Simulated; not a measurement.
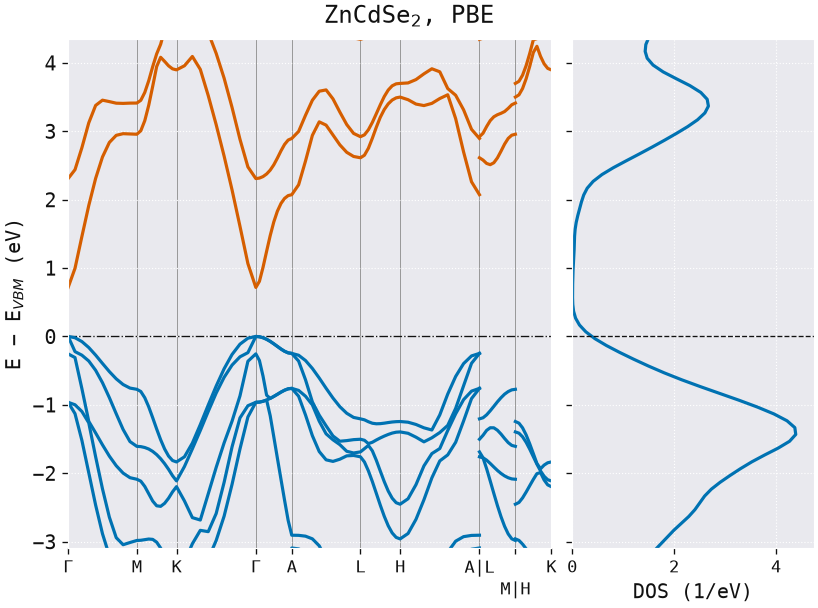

Band structure and density of states. Energies are counted from the top of the valence band. The DOS curve is built from the levels of the k mesh with Gaussians 0.55 eV wide, which also blur the band edges; ripples of that width can come from the mesh.

> What lattice type does the k path imply?

A hexagonal (primitive) lattice: the path Γ–M–K–Γ–A–L–H–A|L–M|H–K runs through the special points of its Brillouin zone.

System: ZnCdSe₂ (ordered alloy on wurtzite lattice), space group P3m1, 4 atoms in the cell, relaxed with r2SCAN.

Space group P3m1 (No. 156). a = 4.154 Å, b = 4.154 Å, c = 6.882 Å, α = 90.00°, β = 90.00°, γ = 120.00°
```
atom  site  symmetry       x       y       z
  Zn    1b       3m.  0.3333  0.6667  0.9989
  Cd    1c       3m.  0.6667  0.3333  0.5059
  Se    1b       3m.  0.3333  0.6667  0.3549
  Se    1c       3m.  0.6667  0.3333  0.8903
```

Computed with an electronic-structure code: PBE, built-in PAW set, no spin polarisation, no spin-orbit coupling, 12×12×4 k mesh, 420 eV cutoff, Fermi-Dirac smearing of 0.02 eV.

> What does the band structure say about the gap?

A semiconductor. The gap along this path is 0.72 eV and direct: both edges lie at Γ.

> How much do the top valence band and the lowest conduction band disperse along the path?

The top valence band spans 1.9 eV and the lowest conduction band 3.5 eV.

> What are the direct gaps at L, H and K?

The direct gaps are 3.82 eV at L, 4.74 eV at H and 5.73 eV at K.

Spin-orbit coupling is left out, which matters for Se. LDA, GGA and most meta-GGA functionals understate gaps. The cell was built by a generator and needn't be a form met in nature.

Timing: the PBE band structure behind this (4 atoms in its input) took 42 s of wall time on 2 threads of Arm Neoverse N1, with a peak memory of 0.55 GiB. The command was `dft run input.yaml --threads 2 --pin off --max-ram 2211MiB --backend cpu --events-out ev --progress --plain --runs-dir out`. The host was shared, and the program was a development build.
